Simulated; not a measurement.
## Energy of Ir along an even scaling of the cell

System: Ir (2 atoms in the cell).
Method: DFT, r2SCAN, plane waves (500 eV) with PAW, scalar-relativistic, spin-polarised.

The 7 runs differ only in the geometry, by an even scaling of the cell at fixed fractional positions.

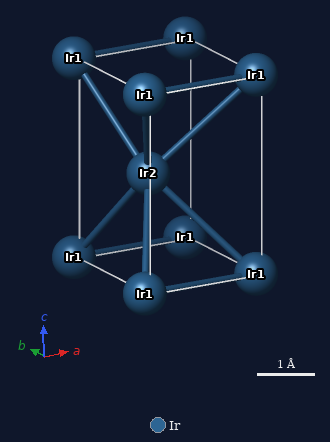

Figure 1. The structure of run 4 (ball-and-stick view of the reduced cell, seen slightly off an axis; atoms are numbered from 1 in the order of the input).

### Input of run 4
```yaml
crystal:
  lattice:
    - [-2.1414673551, 2.4917929095, 1.3052948432]
    - [2.4917929095, -2.1414673551, 1.3052948432]
    - [2.4724878977, 2.4724878977, -0.6636729486]
  atoms:
    - { symbol: Ir, position: [0.0220011248, 0.9779988752, 1.0], spin: 1.0 }
    - { symbol: Ir, position: [0.7279988752, 0.2720011248, 0.5], spin: 1.0 }
hamiltonian:
  xc: r2scan
  pseudopotentials:
    kind: paw
    paw:
      Ir: "pseudopotentials/Ir.paw"
basis:
  ecutwfc: 500
  fft_grid_basis: typed
kpoints:
  mp_grid: { grid: [14, 14, 10], shift: [0, 0, 0] }
magnetization:
  spin_polarized: true
scf:
  occupations: { method: fermi_dirac, width: 0.05 }
  lower_state_search: "off"
output:
  stress: true
```

Command:
```bash
dft run input.yaml --threads 2 --pin off --max-ram 6144MiB --backend cpu --events-out ev --progress --plain --runs-dir out
```

Lattice vectors (Å) and fractional positions of run 4:
```
  -2.141467    2.491793    1.305295
   2.491793   -2.141467    1.305295
   2.472488    2.472488   -0.663673
Ir  0.022001  0.977999  1.000000
Ir  0.727999  0.272001  0.500000
```

Run 3 differs from it as follows:
```diff
-    - [-2.1414673551, 2.4917929095, 1.3052948432]
-    - [2.4917929095, -2.1414673551, 1.3052948432]
-    - [2.4724878977, 2.4724878977, -0.6636729486]
+    - [-2.1125250591, 2.4581159041, 1.2876535612]
+    - [2.4581159041, -2.1125250591, 1.2876535612]
+    - [2.4390718028, 2.4390718028, -0.6547032957]
```

### Results, with one run withheld

| run | volume per atom (Å³) | free energy per atom, from the lowest run given (meV) | pressure (GPa) |
| --- | --- | --- | --- |
| 1 | 13.633 | 284.66 | 55.60 |
| 2 | 14.252 | 115.95 | 32.54 |
| 3 | 14.872 | ? | ? |
| 4 | 15.492 | 0.00 | 0.00 |
| 5 | 16.111 | 22.70 | −11.29 |
| 6 | 16.731 | 84.15 | −20.13 |
| 7 | 17.351 | 175.89 | −27.02 |

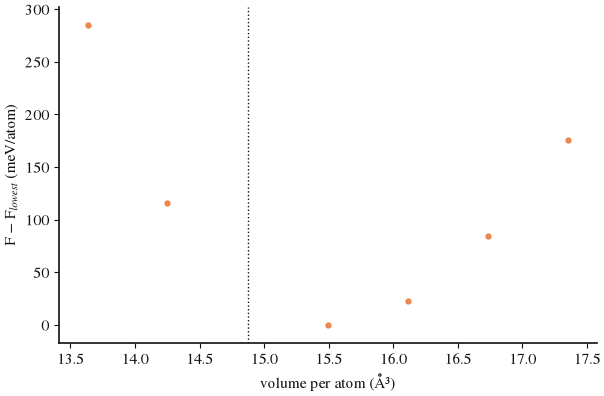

Figure 2. Free energy per atom of the runs given; the dotted line marks run 3.

What should run 3 give?

A cubic polynomial in V^(−2/3) (the Birch–Murnaghan form), fitted to the 6 runs given, misses them by at most 0.06 meV per atom. With x = V^(−2/3) − 0.16085 Å⁻², it reads F = 0.070725 − 178.06 x + 1.3296e+06 x² + 4.1284e+06 x³ (meV per atom). At run 3 it gives 26.64 meV per atom, and the run itself gives 26.65. The slope of the fit gives a pressure −dF/dV of 14.32 GPa there, and the run prints 14.35 GPa. The fit has its minimum at 15.492 Å³ per atom, where V d²F/dV² gives 317 GPa. Cell shape and fractional positions are held, so this is the stiffness under even scaling; the relaxed bulk modulus wasn't computed.

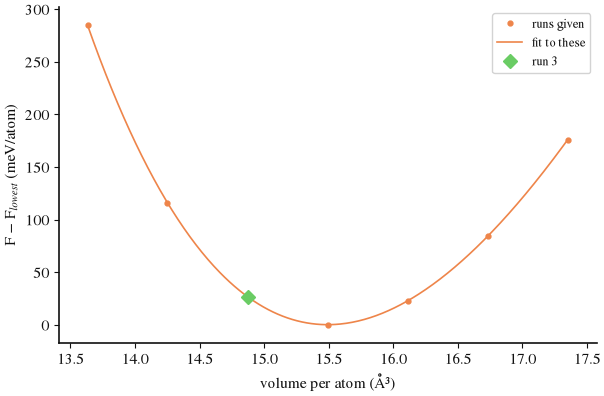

Figure 3. The fit and the withheld run.

### Output, shortened to warnings, some set-up lines, iterations and results (run 3)
```
Warning: 4 symmetry operations that the atoms keep within the bar at which the run's group was sought (crystal.symmetry.tolerance 1.0e-5, or twice it) were not taken beside the 4 unitary ones that the detection took (of a slab, those that keep its plane). If the more symmetric cell is meant, write the vectors of crystal.lattice to more decimals, or, with the positions in fractional coordinates, …
WARN: the starting moments were not kept: the SCF closed with an absolute magnetisation of 4.3e-5 μB, where they sum to 2 μB in size (2 sites). That is at most 0.1 of that sum. Measured as dr2_m measures the in/out step, that magnetisation stands 4.1e-10 eV from none, at or under the dr2_threshold of 1.0e-7 eV: it is no larger than a step whose dr2_m would equal this threshold. The system may …
Basis set: ecut = 500 eV, 751 PW (Γ), exchange–correlation on 108×108×108 points (64 copies of the dense FFT grid, shifted against one another)
Symmetry: 4 space group operations
k-points: 534 of 1960
Initial density: superposition of atomic densities (chi_scale 0.1, normalization cell)
[...]
SCF iter   1: F=-23896.372918 eV  HF=-23896.121099 eV  |F-HF|=2.52e-1  |Δ(HF+E_count)|=         —  Δρ=5.51e-2 (↑5.51e-2 ↓4.11e-2)  dr2=1.95e-1  dr2_τ=7.08e-2  dr2_m=5.58e-1  …
SCF iter   2: F=-23896.431621 eV  HF=-23896.287840 eV  |F-HF|=1.44e-1  |Δ(HF+E_count)|=   1.67e-1  Δρ=4.07e-2 (↑4.07e-2 ↓3.22e-2)  dr2=1.02e-1  dr2_τ=6.97e-3  dr2_m=3.18e-1  …
SCF iter   3: F=-23896.468353 eV  HF=-23896.375172 eV  |F-HF|=9.32e-2  |Δ(HF+E_count)|=   8.73e-2  Δρ=2.66e-2 (↑2.66e-2 ↓2.65e-2)  dr2=1.14e-2  dr2_τ=3.95e-3  dr2_m=1.88e-1  …
SCF iter   4: F=-23896.479699 eV  HF=-23896.425464 eV  |F-HF|=5.42e-2  |Δ(HF+E_count)|=   5.03e-2  Δρ=2.14e-2 (↑1.95e-2 ↓2.14e-2)  dr2=3.36e-3  dr2_τ=1.97e-3  dr2_m=1.13e-1  …
SCF iter   5: F=-23896.487315 eV  HF=-23896.452708 eV  |F-HF|=3.46e-2  |Δ(HF+E_count)|=   2.72e-2  Δρ=1.61e-2 (↑1.61e-2 ↓1.58e-2)  dr2=1.88e-4  dr2_τ=1.16e-3  dr2_m=6.90e-2  …
[... 8 lines ...]
SCF iter  14: F=-23896.501335 eV  HF=-23896.501334 eV  |F-HF|=6.54e-7  |Δ(HF+E_count)|=   1.71e-6  Δρ=5.30e-6 (↑5.30e-6 ↓4.63e-6)  dr2=2.41e-8  dr2_τ=2.57e-10  dr2_m=6.54e-10 …
SCF iter  15: F=-23896.501335 eV  HF=-23896.501334 eV  |F-HF|=3.72e-7  |Δ(HF+E_count)|=   2.84e-7  Δρ=4.21e-6 (↑4.21e-6 ↓4.11e-6)  dr2=1.19e-8  dr2_τ=2.02e-10  dr2_m=1.85e-9  …
SCF iter  16: F=-23896.501335 eV  HF=-23896.501335 eV  |F-HF|=1.31e-8  |Δ(HF+E_count)|=   3.71e-7  Δρ=1.14e-6 (↑1.14e-6 ↓1.05e-6)  dr2=6.48e-10  dr2_τ=1.23e-11  …
SCF iter  17: F=-23896.501335 eV  HF=-23896.501335 eV  |F-HF|=2.11e-8  |Δ(HF+E_count)|=   7.91e-9  Δρ=7.68e-7 (↑7.68e-7 ↓7.42e-7)  dr2=1.84e-10  dr2_τ=9.66e-12  …
SCF 1 converged in 17 iterations: F = -23896.501335 eV  dr2 = 1.84e-10
this state was not tested for a lower state beside it, because the mixer in use, unlike msr1, does not test its closes by its own steps (another_mixer; see scf.mixing.algorithm and scf.lower_state_search)
SCF converged after 17 iterations
Magnetization: 0.0000 μB (17.0000 up, 17.0000 down)
Absolute magnetization: 0.0000 μB (∫|ρ↑−ρ↓|, with the PAW one-centre terms)
Spin contamination: 0.0000 ħ² per cell (⟨S²⟩ above its minimum at these occupations)
Per-site moments (μB) at R_I (Å): [(1.935397573803533e-5, 1.0575099075192016), (1.9353975737908042e-5, 1.0575099075192016)]
Free energy (F): -23896.501335 eV
Harris-Foulkes:  -23896.501335 eV  (|F-HF|=2.11e-8)
Internal energy: -23896.486946 eV  (E = F + TS)
E sigma→0 (E₀):  -23896.494141 eV
Entropy (-TS):   -0.014388 eV (-7.194 meV/atom)
Fermi energy:    23.699486 eV
--- Per-component energies (eV) ---
  E_band       = -248.529133
  E_kinetic    = 1249.868978
  E_local      = -2369.968642  (includes V_loc(G=0)·N_el)
  E_nonlocal   = 150.104381
  E_hartree    = 914.068045
  E_xc         = -511.164517
  E_vxc        = -667.333153  (∫ρ·V_xc dr)
  E_paw        = -18500.340156  (= ΣΔE_a)
  E_vpaw       = -480.758893  (= ΣTr[D̂ρ^β])
  E_aug_tail   = -0.000035  (compensation charges beyond the density's cutoff)
  E_vtau       = 41.422110  (kinetic-family band-sum trace: ∫τ·v_τ [+ j·A + Jᵃ·Aᵃ] dr)
  E_ewald      = -4828.421212
  E_core_change = -0.633787  (= ΣΔE_core)
  E_smearing   = -0.014388  (= −TS)
  E_closure    = 0.000000  (closes the sum)
  Σ components = -23896.501335   (vs F -23896.501335, Δ=0.00e0)
--- Stress (GPa, compression-positive) ---
       13.868692       0.864614       0.083205
        0.864614      13.868692       0.083205
        0.083205       0.083205      15.312818
  P = ⅓ Tr σ = 14.3501 GPa (143.501 kbar)
```

The program warns: near-symmetries of the structure were not used; some starting moments were not kept; the state was not tested for a lower one. Spin–orbit coupling is left out, which matters for Ir.

Cost: 7 timed runs behind this (r2SCAN equation of state; inputs of 2 atoms) took 86 s to 1.9 min of wall time each (median 97 s), on 2 threads of Arm Neoverse V1. The hosts were shared with other jobs. The program was a development build.
